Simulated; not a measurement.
```
Sc Al N
1.0
     3.30845    0.00000    0.00000
     0.00000    3.30845    0.00000
     0.00000    0.00000   12.57636
Sc Al N
4 2 4
Direct
  0.50000 0.50000 0.16313
  0.00000 0.00000 0.66313
  0.00000 0.00000 0.33687
  0.50000 0.50000 0.83687
  0.00000 0.00000 0.00000
  0.50000 0.50000 0.50000
  0.50000 0.50000 0.33889
  0.00000 0.00000 0.83889
  0.00000 0.00000 0.16111
  0.50000 0.50000 0.66111
```

Space group I4/mmm; a cell that goes back to a database of computed crystals (as listed there, or changed since), not necessarily the ambient phase; a generated structure, not necessarily the stable one; changed on purpose from its base cell (volume × 1.10, shape and atoms relaxed); computed pressure about −12 GPa in this cell; computed without spin polarisation.

All numbers below come from DFT PBE, scalar-relativistic, plane waves, PAW.

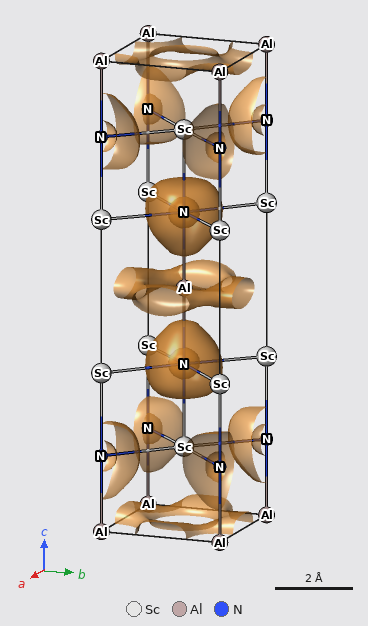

Sc2AlN2. Isosurface of the ELF at 0.65 (orange), seen slightly off an axis. Core shells and regions of very low density are left out. Sticks mark near contacts.

Where are the electrons localised?

Answer. At this value the surface marks out four regions on N in which the atom's valence shell and bonds are merged and sheets that run through the cell in two directions, counted in one cell of 10 atoms. Any copies at cell faces, edges or corners count once.

Values along some short contacts:
Al–N (2.03 Å): the ELF peaks at about 0.85 in the valence shell of N, 0.7 Å from its nucleus, and is about 0.75 at the midpoint. Sc–N (2.21 Å): the ELF peaks at about 0.80 in the valence shell of N, 0.7 Å from its nucleus, and is about 0.20 at the midpoint (no shared electron pair shows on this line).

Metal or insulator at this level of theory?

Answer. It is gapless in this calculation (a metal or semimetal).

The PBE fixed-volume relaxation behind this (5 atoms in its input) took 1.8 min on one thread of Intel Xeon at 2.7 GHz, with a peak memory of 0.64 GiB. Command: `dft run input.yaml --threads 1 --pin off --max-ram 2560MiB --backend cpu --events-out ev --progress --plain --runs-dir out`. The host was shared, so the time is rough. The program was a development build.
